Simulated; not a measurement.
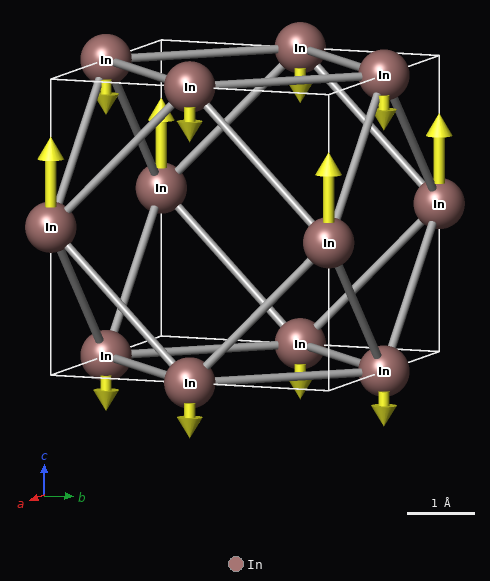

Lattice vibrations of crystalline In (a generated structure), space group Pm-3m (No. 221), at the zone centre. The optical levels lie at 46 (×3), 121 (×3) cm⁻¹. One mode is drawn. The yellow arrows give the relative displacements of the atoms. The picture is a ball-and-stick view of the cell of the calculation, seen slightly off an axis.

Theory: DFT PBE, scalar-relativistic, plane waves, PAW. Settings: plane-wave cutoff 420 eV; k-point mesh 10 × 10 × 10; occupations fermi dirac; smearing width 0.15 eV; no spin polarisation.

The frequencies depend somewhat on the k-mesh and the smearing.

Question: Which of these frequencies is the drawn mode's?

Answer: The level at 121 cm⁻¹. This is the T₁u mode (triply degenerate; one member of the set is drawn), the highest optical level, infrared-active by symmetry. All motion is along c; atoms of one kind move against one another, with no net shift of their sublattice. In this calculation the crystal has no gap, so free carriers would screen its infrared response.

The PBE phonon run behind this took 17 min of wall time on one thread of Intel Xeon at 2.5 GHz (Skylake/Cascade Lake), with a peak memory of 1.5 GiB. Command: `dft run input.yaml --threads 1 --pin off --max-ram 2560MiB --backend cpu --events-out ev --progress --plain --runs-dir out`. The host was shared, and the program was a development build.
